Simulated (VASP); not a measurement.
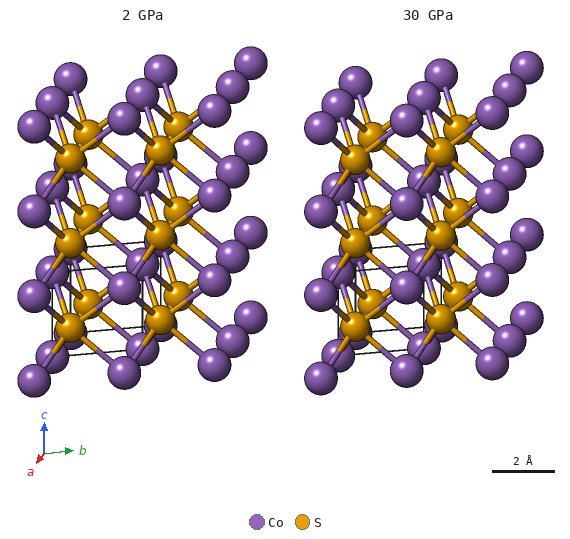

Solid CoS (a generated structure, set up in P-6m2), relaxed (cell and atoms) at several target pressures. The picture shows the first and the last member. The picture is a ball-and-stick view of the cell of the calculation, repeated 2 × 2 × 3 with one cell outlined, seen slightly off an axis.

Computed with VASP 6.6.1: LDA, VASP PAW LDA potentials, recommended. Settings: plane-wave cutoff 600 eV; k-point mesh 7 × 7 × 6; occupations fermi-dirac; smearing width 0.05 eV; collinear spin.

```json
{"pressure (GPa)": "2", "volume (Å³/atom)": "11.718", "a (Å)": "3.088", "c (Å)": "2.837"}
{"pressure (GPa)": "5", "volume (Å³/atom)": "?", "a (Å)": "?", "c (Å)": "?"}
{"pressure (GPa)": "10", "volume (Å³/atom)": "11.263", "a (Å)": "3.037", "c (Å)": "2.820"}
{"pressure (GPa)": "20", "volume (Å³/atom)": "10.793", "a (Å)": "2.981", "c (Å)": "2.805"}
{"pressure (GPa)": "30", "volume (Å³/atom)": "10.430", "a (Å)": "2.935", "c (Å)": "2.796"}
```

Q: Fill in the missing row.

A: A parabola through three neighbouring rows (2, 10, 20) gives, with Lagrange weights, (0.5208)(11.718) + (0.5625)(11.263) + (−0.0833)(10.793) = 11.539 Å³/atom. The calculation gives 11.533 Å³/atom (a = 3.067 Å, c = 2.831 Å). The estimate is 0.006 Å³/atom too high. From the first member to the last: Co–S 2.279 → 2.197 Å.

The whole series:

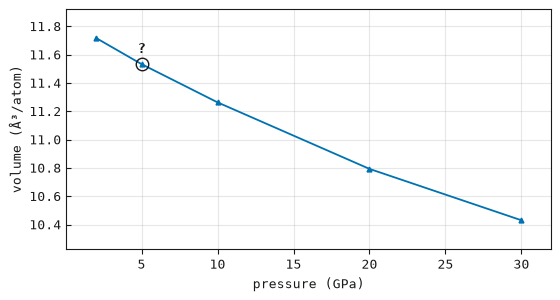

Run times: 5 timed runs behind this (LDA cell relaxation; inputs of 2 atoms) took 3.2 to 6.4 min of wall time each (median 4.6 min), on one MPI rank of AMD EPYC 9R45 (Zen 5). Launch command: `mpirun -np 1 vasp_std > vasp.out`. The hosts were shared with other jobs, which can slow a run.
